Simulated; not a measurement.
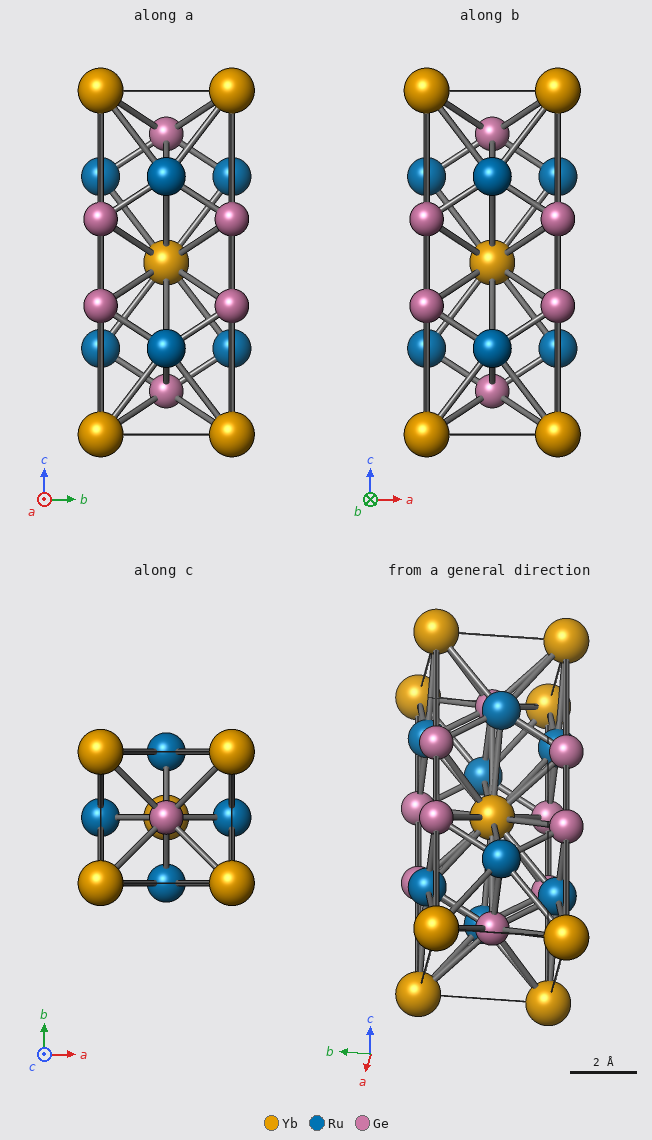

View along the a axis, along the b axis, along the c axis and from a general direction, drawn as a ball-and-stick model. The edges of the conventional unit cell are marked.

The lattice constants are a = 4.038 Å, b = 4.038 Å, c = 10.576 Å, α = 90.00°, β = 90.00°, γ = 90.00°.

Connected in the drawing: Ge–Ge up to 2.78 Å, Ge–Ru up to 3.03 Å, Ge–Yb up to 3.97 Å, Ru–Yb up to 3.62 Å (cut-off distances).

**Count the atoms and give the formula.**

YbGe$_{2}$Ru$_{2}$. The cell holds 2 Yb, 4 Ge, 4 Ru, counting shared atoms by their share.

**Lattice type?**

Body-centred tetragonal.

**Identify the space group.**

I4/mmm (No. 139), with Yb on 2a, Ru on 4d and Ge on 4e.

Provenance: a structure type known for this compound. Earlier steps of the study, as a rule a relaxation of our own, may have changed the cell and positions, so they can lie some per cent off the listed ones. It was run through an electronic-structure code as a DFT input.

At this level of theory the run's own cell isn't at rest (compressed, at 4 GPa), so its distances can differ from those at equilibrium, the more so the softer the solid.

The r2SCAN single point behind this (5 atoms in its input) took 13 s (wall time) on 8 threads of Arm Neoverse V1, with a peak memory of 1 GiB. The command was `dft run input.yaml --threads 8 --pin off --max-ram 15360MiB --backend cpu --events-out ev --progress --plain --runs-dir out`. The host was shared, and the program was a development build.
